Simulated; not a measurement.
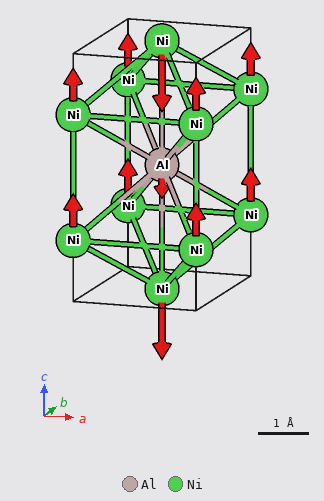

Normal modes of crystalline AlNi3 (a generated structure), space group Pmmm (No. 47), at the zone centre. The optical levels lie at 157, 182, 190, 213, 236, 244, 252, 313, 314 cm⁻¹. One mode is drawn. The red arrows are the displacements of the atoms (eigenvector over the root of the mass), of arbitrary overall length and sign. A ball-and-stick model of the cell of the calculation, seen slightly off an axis.

These are results of DFT PBE, scalar-relativistic, plane waves, PAW, not measurements. Set-up: plane-wave cutoff 420 eV; k-point mesh 20 × 14 × 10; occupations fermi dirac; smearing width 0.15 eV; no spin polarisation.

The frequencies depend somewhat on the k-mesh and the smearing.

Q: Which of these frequencies is the drawn mode's?

A: The level at 213 cm⁻¹. This is the B₁u mode, optical level 4 of 9, counted from below, infrared-active by symmetry. The Ni (1f) and Al sublattices move against the Ni (2q) sublattice, along c; the kinetic energy is shared as Ni 97 %, Al 3 %. The crystal is a metal, so free carriers screen the infrared response.

Limits of the set-up: an element that often carries a moment was run without spin polarisation.

Run time: the PBE phonon run behind this took 68 min on 4 threads of AMD EPYC (Zen 3), with a peak memory of 4.3 GiB. The command was `dft run input.yaml --threads 4 --pin off --max-ram 8192MiB --backend cpu --events-out ev --progress --plain --runs-dir out`. The host was shared, so the time is rough. The program was a development build.
